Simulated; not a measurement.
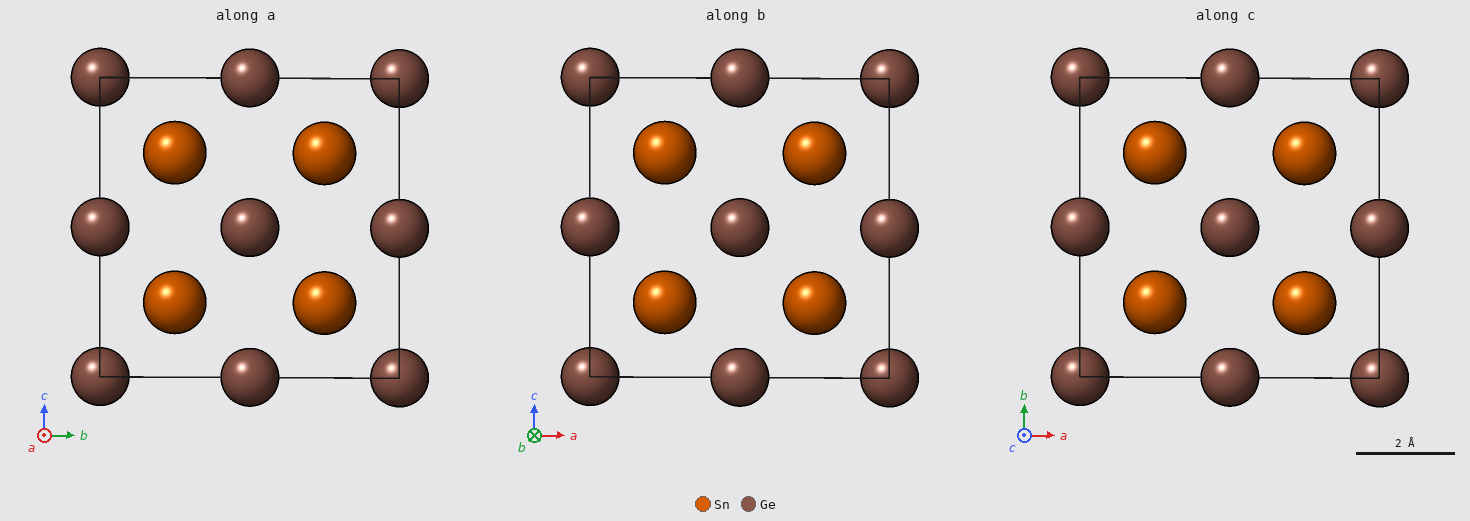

Figure: spheres-only view along the a axis, along the b axis and along the c axis. Atoms at the boundary of the drawn cell (a repeat of the simulation cell) (the box) are drawn once for each face, edge or corner they touch.

Lattice parameters: a = 6.117 Å, b = 6.117 Å, c = 6.117 Å, α = 90.27°, β = 90.27°, γ = 90.27°. Put a along x and b in the xy plane.

Question: Convert the drawing into a POSCAR file, with free fractional coordinates to two decimals.

Answer:
```
Sn Ge
1.0
     6.117    0.000    0.000
    -0.029    6.117    0.000
    -0.029   -0.029    6.117
Sn Ge
4 4
Direct
  0.25 0.25 0.25
  0.75 0.75 0.25
  0.75 0.25 0.75
  0.25 0.75 0.75
  0.50 0.00 0.00
  0.00 0.50 0.00
  0.00 0.00 0.50
  0.50 0.50 0.50
```

The structure comes from a structure type filled with these elements by a generator (whether the compound takes this form wasn't checked). The cell was then strained or its atoms displaced on purpose. The program was used for an electronic-structure calculation on it.

The HSE06 single point behind this (2 atoms in its input) took 73 s (wall time) on 4 threads (processor not recorded). The command was `dft run input.yaml --threads 4 --pin off --max-ram 3686MiB --backend cpu --events-out ev --progress --plain --runs-dir out`. The program was a development build.
